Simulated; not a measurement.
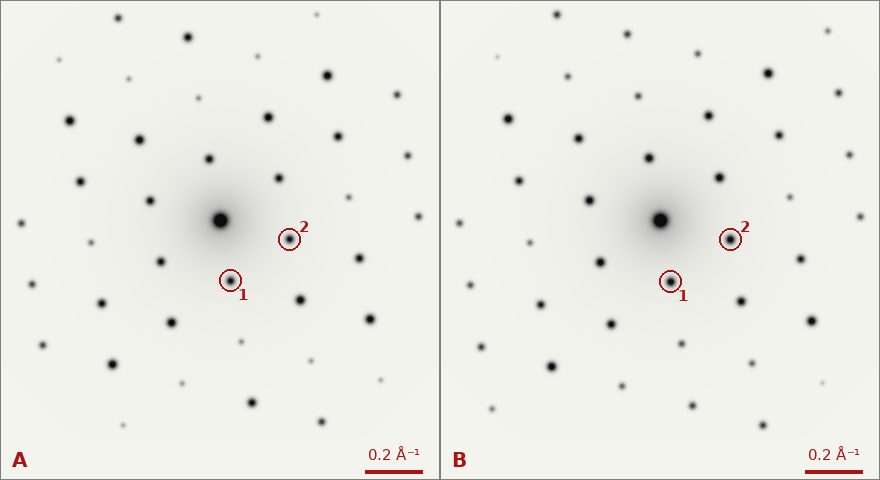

Kinematic electron diffraction patterns (300 kV, B = 0.5 Å², same scale) along [111] of the run's own cell, for the start and the end of one relaxation of BiS2 with DFT PBE, scalar-relativistic, plane waves, PAW. k mesh 6×6×8. The start is a generated model structure, and the relaxation ends in the nearest stationary point of its symmetry, not necessarily the ground state. Spot 1 is -1 1 0 and spot 2 is -1 0 1 in both.

Start structure:

```
Bi S
1.0
     3.99856   -4.58636    0.00000
     3.99856    4.58636    0.00000
     0.00000    0.00000    5.16260
Bi S
2 4
Direct
  0.39523 0.60477 0.25000
  0.60477 0.39523 0.75000
  0.97604 0.50547 0.25000
  0.49453 0.02396 0.25000
  0.02396 0.49453 0.75000
  0.50547 0.97604 0.75000
```

**Which pattern belongs to the start structure, and which to the relaxed one?**

A is the start: its cell gives d(1) = 4.586 Å, d(2) = 3.921 Å and an angle of 64.7°. B is the relaxed structure, with d(1) = 4.512 Å (-1.6 %), d(2) = 3.880 Å (-1.0 %) and 64.5°.

**Name reflections whose intensity changes strongly on relaxation.**

2 -2 0 goes from 2.8 to 15 % of the strongest spot; 3 -2 -1 goes from 1.8 to 9.9 % of the strongest spot.

**Summarise the relaxation behind the change.**

The volume changed by +1.1 % to 31.89 Å³ an atom; with the mean shift removed, the atoms moved by up to 0.17 Å relative to the cell; the space group stayed Cmcm (No. 63); the free energy fell by 35 meV an atom. Relaxed cell: a = 6.206 Å, b = 6.206 Å, c = 4.976 Å, α = 90.00°, β = 90.00°, γ = 93.26°.

The PBE cell relaxation behind this (6 atoms in its input) took 4.3 min (wall time) on one thread of Arm Neoverse V2, with a peak memory of 0.61 GiB. Command: `dft run input.yaml --threads 1 --pin off --max-ram 2560MiB --backend cpu --events-out ev --progress --plain --runs-dir out`. The host was shared with other jobs. The program was a development build.
